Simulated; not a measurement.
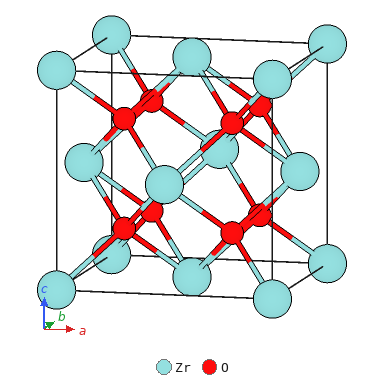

System: ZrO₂, space group Fm-3m (No. 225) (cell built by us, not taken from a database). The picture shows the conventional cell.

The given structure:
```cif
data_structure
_symmetry_space_group_name_H-M 'P 1'
_symmetry_Int_Tables_number 1
_cell_length_a 3.5382
_cell_length_b 3.5382
_cell_length_c 3.5382
_cell_angle_alpha 60.000
_cell_angle_beta 60.000
_cell_angle_gamma 60.000
_cell_volume 31.32
loop_
_atom_site_label
_atom_site_type_symbol
_atom_site_fract_x
_atom_site_fract_y
_atom_site_fract_z
_atom_site_occupancy
Zr1 Zr 0.00000 0.00000 0.00000 1
O1 O 0.25000 0.25000 0.25000 1
O2 O 0.75000 0.75000 0.75000 1
```

Method: infrared-active and silent optical phonons at the zone centre of an insulator with atoms at rest in the given cell, intensity summed over the level, zero macroscopic field, imaginary frequencies are negative; PAW. Level: PBE, no spin polarisation.

- wave cutoff: 420 eV
- k mesh: 8×8×8
- occupations: fixed
- pressure: 18.1 GPa

Describe the result: the infrared spectrum of the zone-centre phonons.

The strongest infrared line is at 292.7 cm⁻¹, the only infrared-active level.

```csv
frequency (cm⁻¹),degeneracy,infrared ((D/Å)²/amu)
292.7,3,96.9
605.4,3,0
```

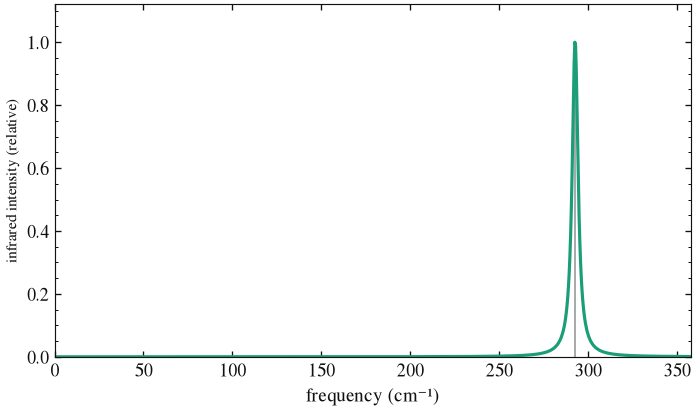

Lines are broadened by Lorentzians of 4 cm⁻¹ full width; the spectrum is scaled to its strongest line. These are zero-field (TO) frequencies; inactive modes don't show.

Run time: the PBE phonon run behind this needed 42 s on one thread of Arm Neoverse N1. Command: `dft run input.yaml --threads 1 --pin off --max-ram 1228MiB --backend cpu --events-out ev --progress --plain --runs-dir out`. The host was shared with other jobs. The program was a development build.
